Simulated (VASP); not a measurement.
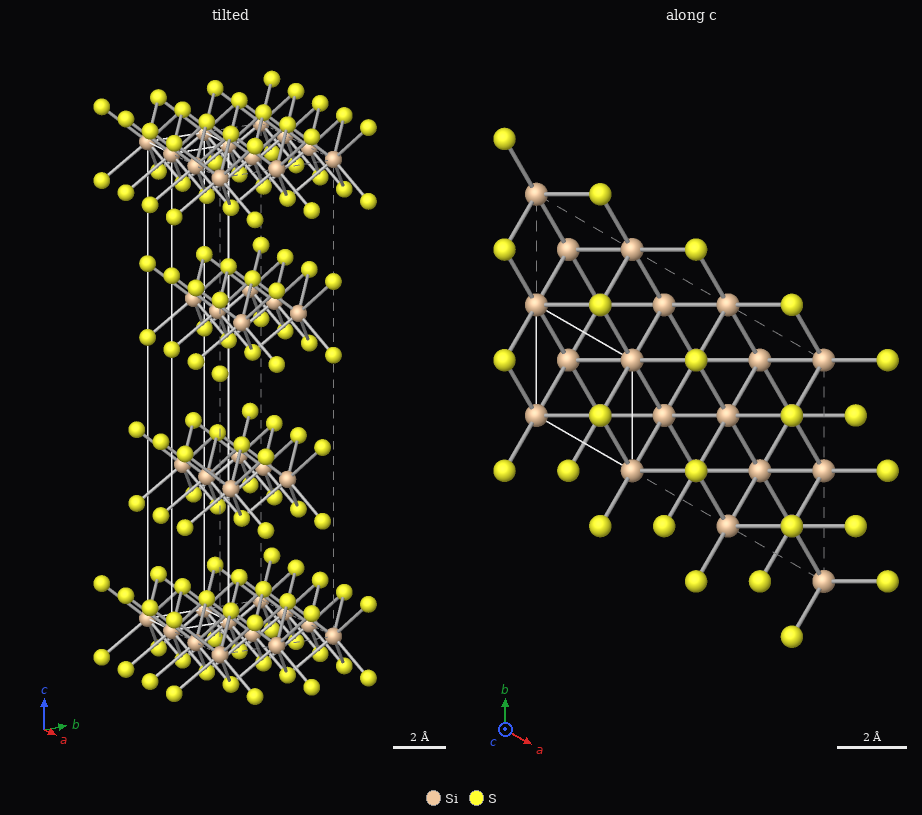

A ball-and-stick rendering, viewed slightly off an axis and along the c axis. One conventional unit cell is drawn solid; the view covers 3×2×1 cells. Some neighbours outside the box are added.

SiS2, space group R3m (No. 160), a = 3.23 Å, b = 3.23 Å, c = 18.75 Å, α = 90.00°, β = 90.00°, γ = 120.00°.

Level of theory and settings: DFT, PBE, plane waves, PAW (VASP), a kinetic-energy cutoff of 520 eV, k-points about 0.23 Å⁻¹ apart, Fermi-Dirac smearing of 0.02 eV.

Question: Is it conducting or gapped at this level?

Answer: A semiconductor at this level, with a gap of 0.09 eV, indirect; the smallest direct gap is 1.02 eV.

Question: Give the pressure and its sign.

Answer: The computed pressure is 1.6 GPa (compressed: it would expand).

It goes back to a structure type filled with these elements by a generator (whether the compound takes this form wasn't checked). The cell was then strained or its atoms displaced on purpose. It went into a calculation with VASP.

Run time: the PBE single point behind this (3 atoms in its input) took 7.4 min (wall time) on one MPI rank of Intel Xeon Platinum 8488C. Launch command: `mpirun -np 1 vasp_std`. The host was shared with other jobs, which can slow a run.
